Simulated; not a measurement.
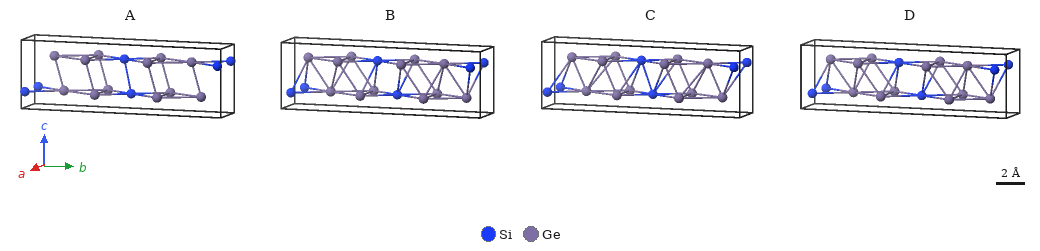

4 geometries from one relaxation of solid SiGe2 (a generated structure, set up in Cmcm) (coarse preliminary run), in shuffled order. Style: ball-and-stick. Shown: the conventional cell (2 times the calculation's cell), slightly off an axis. Lengths and directions refer to the drawn axes.

Method: DFT PBE, scalar-relativistic, plane waves, PAW. Set-up: plane-wave cutoff 420 eV; k-point mesh 6 × 6 × 4; occupations gaussian; smearing width 0.1 eV; no spin polarisation; cell and atoms relaxed; force threshold 0.04 eV/Å; at most 70 steps.

Q: Order the frames from highest to lowest energy.

A: D, B, C, A. They are steps 0, 3, 5, 11, at +0.632 eV per cell of the calculation, +0.421 eV per cell of the calculation, +0.181 eV per cell of the calculation relative to the last. The largest moves relative to the cell, 0.64 Å, are those of Ge atoms. By element the largest moves are Ge 0.64 Å, Si 0.58 Å. Cell: a 2.995 → 2.896 Å (−3.3 %), b 15.564 → 15.134 Å (−2.8 %), c 4.613 → 4.967 Å (+7.7 %). Volume +1.2 %. Among the contacts that change: Ge–Ge 2.883 → 3.573 Å, Ge–Si 2.883 → 3.363 Å, Si–Si 2.883 → 2.537 Å, Ge–Si 2.995 → 2.688 Å. Among the angles between lasting bonds that change: Ge–Ge–Ge 106.3° → 147.8°. The space group stays Cmcm (No. 63). After 9 accepted moves (11 points after the start) the energy has fallen by 0.632 eV per cell of the calculation. Largest force component: 0.55 eV/Å at the start, 0.0097 eV/Å at the end. Pressure: 0.03 GPa at the start and 0.07 GPa at the end. The line search rejected the trial step at point 7 of the run, counted from 0. The SCF was repeated once at an unchanged geometry on a basis and grid sized afresh for the cell, which shifted the energy by 1.3 meV per cell of the calculation at most. Cost: 2.1 min on 1 thread of Arm Neoverse V1 (shared host), peak memory 0.43 GiB.
